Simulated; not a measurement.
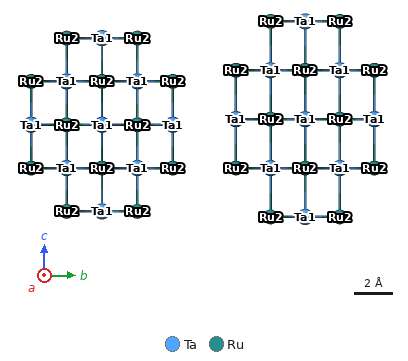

Two geometries of a crystal of TaRu (a generated structure, set up in I4/mmm) (coarse preliminary run), drawn at one scale. One is the start of a relaxation, the other its converged end. A ball-and-stick model of the conventional cell (2 times the calculation's cell), seen along the a axis. Lengths and directions refer to the drawn axes.

Level of theory: DFT PBE, scalar-relativistic, plane waves, PAW. Settings: plane-wave cutoff 420 eV; k-point mesh 6 × 6 × 6; occupations gaussian; smearing width 0.1 eV; no spin polarisation; cell and atoms relaxed; force threshold 0.04 eV/Å; at most 70 steps.

### Which one is relaxed?

The right one is the relaxed one. The atoms keep their places relative to the cell (all moves are under 0.005 Å). The drawn cell changes as follows: a = b 3.769 → 3.683 Å (−2.3 %), c 4.610 → 5.204 Å (+12.9 %); the volume changes by +7.8 %. Near-neighbour distances that change, for instance: Ta1–Ru2 2.305 → 2.602 Å, Ta1–Ru2 (another image) 2.665 → 2.605 Å. The space group (tolerance 0.01 Å) goes from I4/mmm (No. 139) to Fm-3m (No. 225). After 5 accepted moves (7 points after the start) the energy has fallen by 337 meV per atom. All forces vanish by symmetry, so only the cell relaxes. Pressure: 25.64 GPa at the start and 0.01 GPa at the end. The SCF was repeated twice at an unchanged geometry on a basis and grid sized afresh for the cell, which shifted the energy by 1.9 meV per atom at most. The run took 11 s on 1 thread of Intel(R) Xeon(R) Processor @ 2.70GHz, on a shared host, peak memory 0.35 GiB.
